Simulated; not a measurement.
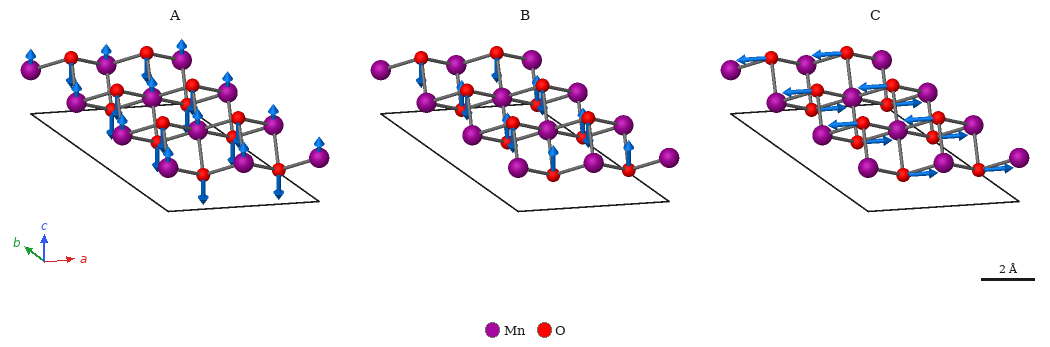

Modes of a free-standing layer of MnO₂ (a generated structure), space group P-3m1 (No. 164), at the zone centre (one member of each degenerate set). Displacements are drawn as blue arrows; their common scale and sign are arbitrary. A ball-and-stick model of the 2 × 3 repeat of the cell, outlined in the plane, without the vacuum, seen from a free direction.

These are results of an electronic-structure code, DFT PBE, scalar-relativistic, plane waves, PAW, not measurements.

Frequencies are those without the non-analytic (LO–TO) term.

Give the symmetry species and the selection rules of each.

Answer. A is A₂u, infrared-active by symmetry (610 cm⁻¹). B is A₁g, Raman-active by symmetry (565 cm⁻¹). C is E_g, Raman-active by symmetry (494 cm⁻¹). The crystal has a centre of inversion, so no mode is both.

The PBE phonon run behind this needed 3.1 min (wall time) on one thread of Arm Neoverse V1, with a peak memory of 1.1 GiB. The host was shared, and the program was a development build.
